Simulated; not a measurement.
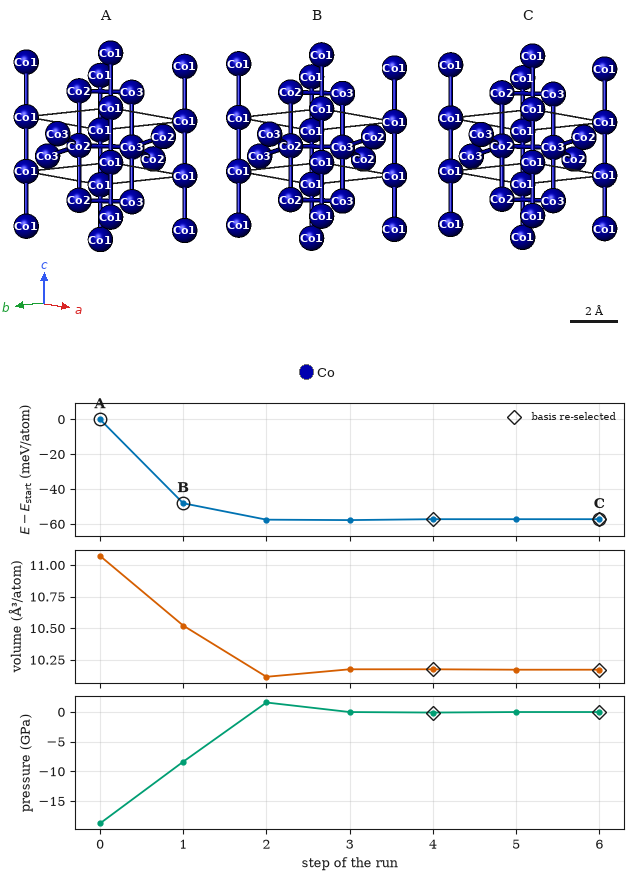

Frames of a relaxation of crystalline Co (a generated structure, set up in P6/mmm), marked on the history of the run. Style: ball-and-stick. Shown: the cell of the calculation, from a free direction.

Phase: omega (AlB2-type).

These are results of DFT, r2SCAN, plane waves (500 eV) with PAW, scalar-relativistic, not measurements. (plane-wave cutoff 500 eV; k-point mesh 9 × 9 × 13; occupations fermi dirac; smearing width 0.1 eV; no spin polarisation; cell and atoms relaxed; force threshold 0.01 eV/Å; at most 60 steps)

Question: What happens along the run?

Answer: The atoms keep their places relative to the cell (all moves are under 0.005 Å). The volume changes by −8.1 %, with a = b 3.970 → 3.859 Å (−2.8 %), c 2.434 → 2.366 Å (−2.8 %). Among the contacts that change: Co1–Co1 2.434 → 2.366 Å, Co2–Co3 2.292 → 2.228 Å. The space group stays P6/mmm (No. 191). After 4 accepted moves (6 points after the start) the energy has fallen by 57.2 meV per atom. All forces vanish by symmetry, so only the cell relaxes. The pressure goes from −18.74 to 0.00 GPa. The SCF was repeated twice at an unchanged geometry on a basis and grid sized afresh for the cell, which shifted the energy by 0.5 meV per atom at most. Energy changes below include the shifts from bases selected anew. From step 0 to 1: volume −5.0 %, energy −48.1 meV per atom. From step 1 to 6: volume −3.3 %, energy −9.1 meV per atom.

| step | E − E(0), meV/atom | pressure, GPa | volume, Å³/atom | note |
| --- | --- | --- | --- | --- |
| 0 | 0.00 | -18.74 | 11.074 |  |
| 1 | -48.10 | -8.36 | 10.521 |  |
| 2 | -57.50 | 1.60 | 10.116 |  |
| 3 | -57.74 | 0.00 | 10.175 |  |
| 4 | -57.22 | -0.09 | 10.175 | same geometry, new basis |
| 5 | -57.23 | 0.00 | 10.172 |  |
| 6 | -57.22 | 0.00 | 10.172 | same geometry, new basis |

The r2SCAN relaxation behind this (3 atoms in its input) took 2 min of wall time on one thread of Intel Xeon Platinum 8259CL (Skylake/Cascade Lake). Command: `dft run input.yaml --threads 1 --pin off --max-ram 3584MiB --backend cpu --events-out ev --progress --plain --runs-dir out`. The host was shared with other jobs. The program was a development build.
